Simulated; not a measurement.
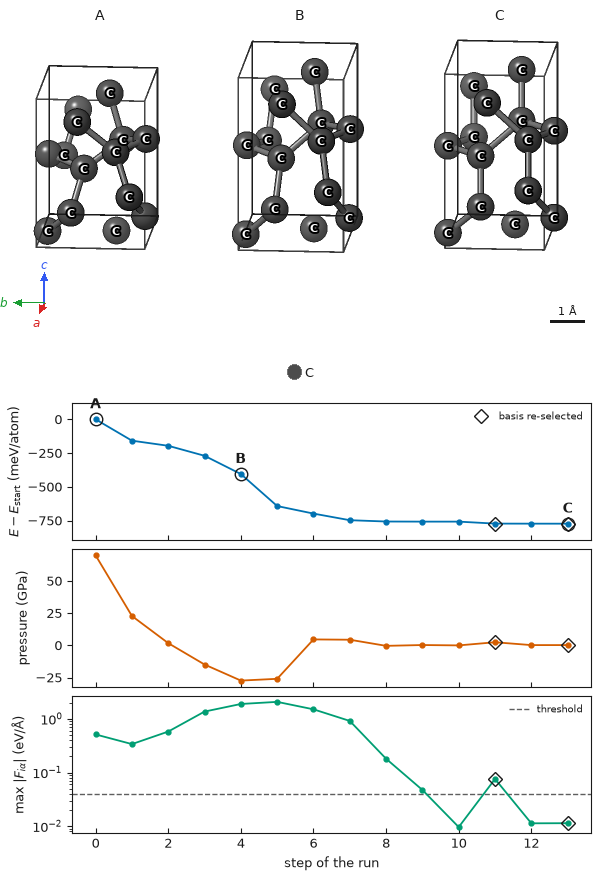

Frames of a relaxation of solid C (a generated structure, set up in Pca2_1) (coarse preliminary run), marked on the history of the run. Style: ball-and-stick. Shown: the cell of the calculation, from a free direction.

Computed with an electronic-structure code, DFT PBE, scalar-relativistic, plane waves, PAW. Set-up: plane-wave cutoff 420 eV; k-point mesh 4 × 6 × 4; occupations gaussian; smearing width 0.1 eV; no spin polarisation; cell and atoms relaxed; force threshold 0.04 eV/Å; at most 70 steps.

**What happens along the run?**

Over 11 accepted moves (13 points after the start) the energy falls by 773 meV per atom. Largest force component: 0.51 eV/Å at the start, 0.011 eV/Å at the end. Pressure: 69.85 GPa at the start and 0.22 GPa at the end. The SCF was repeated twice at an unchanged geometry on a basis and grid sized afresh for the cell, which shifted the energy by 14.6 meV per atom at most. The largest moves relative to the cell, 0.35 Å, are those of C atoms. The drawn cell changes as follows: a 4.469 → 4.547 Å (+1.7 %), b 3.281 → 3.019 Å (−8.0 %), c 4.586 → 5.379 Å (+17.3 %); the volume changes by +9.8 %. Near-neighbour distances that change, for instance: C–C 2.183 → 1.547 Å, C–C 1.473 → 1.670 Å, C–C 1.420 → 1.547 Å, C–C 1.467 → 1.573 Å. New near contacts form: C–C (2.18 → 1.55 Å). Bond angles that change, for instance: C–C–C 111.2° → 132.0°, C–C–C 105.2° → 85.4°, C–C–C 116.3° → 100.7°. The space group (tolerance 0.01 Å) goes from Pca2_1 (No. 29) to Cmme (No. 67). Cost: 2 min on 1 thread of Arm Neoverse V1, with other jobs on the host, peak memory 0.33 GiB. Energy changes below include the shifts from bases selected anew. From step 0 to 4: C atoms move most (0.16 Å), volume +22.5 %, energy −405 meV per atom. From step 4 to 13: C atoms move most (0.22 Å), volume −10.4 %, energy −368 meV per atom.

```
step  E − E(0), meV/atom  largest force component, eV/Å  pressure, GPa  volume, Å³/atom                      note
   0                0.00                         0.5119          69.85            5.604                          
   1             -158.00                         0.3384          22.80            6.169                          
   2             -195.86                         0.5794           1.72            6.506                          
   3             -269.94                         1.3649         -14.87            6.757                          
   4             -405.21                         1.8906         -27.35            6.864                          
   5             -642.24                         2.0699         -25.96            6.571                          
   6             -698.15                         1.5032           4.61            6.067                          
   7             -747.13                         0.9136           4.38            6.077                          
   8             -756.83                         0.1804          -0.37            6.125                          
   9             -757.64                         0.0473           0.26            6.112                          
  10             -757.69                         0.0096          -0.03            6.116                          
  11             -772.30                         0.0758           2.42            6.116  same geometry, new basis
  12             -772.72                         0.0113           0.21            6.152                          
  13             -772.89                         0.0114           0.22            6.152  same geometry, new basis
```
